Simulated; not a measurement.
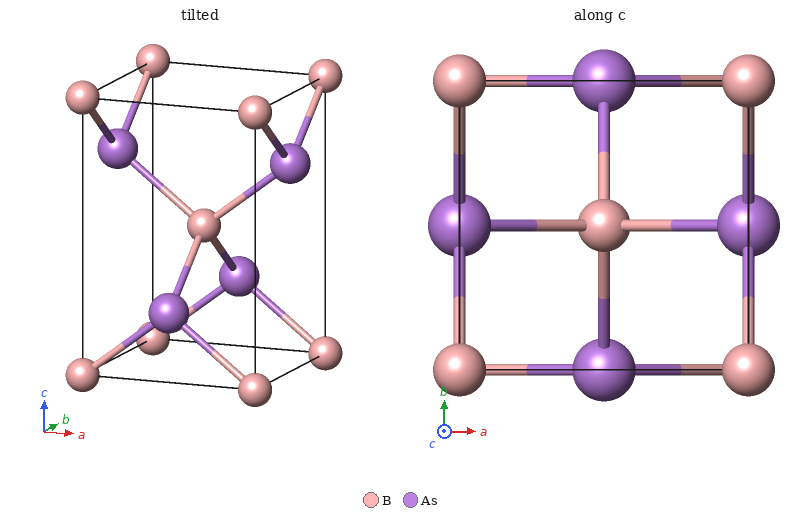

Ball-and-stick representation of a periodic structure, projected slightly off an axis and along the c axis. One conventional unit cell is framed, with atoms on its boundary repeated.

BAs, space group I-4m2 (No. 119), a = 3.210 Å, b = 3.210 Å, c = 4.896 Å, α = 90.00°, β = 90.00°, γ = 90.00°. The starting point was a structure type filled with these elements by a generator (whether the compound takes this form wasn't checked). The cell was then strained or its atoms displaced on purpose. The program was used for an electronic-structure calculation on it.

This one geometry was computed with an electronic-structure code (DFT, plane waves, PAW) at three levels of theory: HSE06, r2SCAN and PBE. It was relaxed with r2SCAN and then strained.

Which level gives the highest pressure at this volume, and what does that say about its equilibrium volume?

Answer. Highest: PBE (15.5 GPa), which points to the largest equilibrium volume. Lowest, with the smallest volume: HSE06 (12.4 GPa). Levels within 0.5 GPa of each other can't be told apart.

How does the band gap change with the level of theory?

Answer. PBE: a gap of 0.50 eV, indirect; r2SCAN: a gap of 0.66 eV, indirect; HSE06: a gap of 1.12 eV, indirect.

Collect the results in a table.

Answer.
| level | cutoff (eV) | k-mesh of the run's cell | gap (eV) | pressure (GPa) |
| --- | --- | --- | --- | --- |
| HSE06 | 420 | 6×6×6 | 1.12 | 12.4 |
| r2SCAN | 500 | 10×10×10 | 0.66 | 13.5 |
| PBE | 420 | 10×10×10 | 0.50 | 15.5 |

Gaps are taken on the k-mesh or band path of each run.

Wall times with 2 atoms in the input: PBE single point, 2.3 s; r2SCAN single point, 4.3 s; HSE06 single point, 31 s. They ran on 4 threads (processor not recorded). Launch command: `dft run input.yaml --threads 4 --pin off --max-ram 3686MiB --backend cpu --events-out ev --progress --plain --runs-dir out`. The times give a sense of scale, and aren't a controlled comparison. The program was a development build.
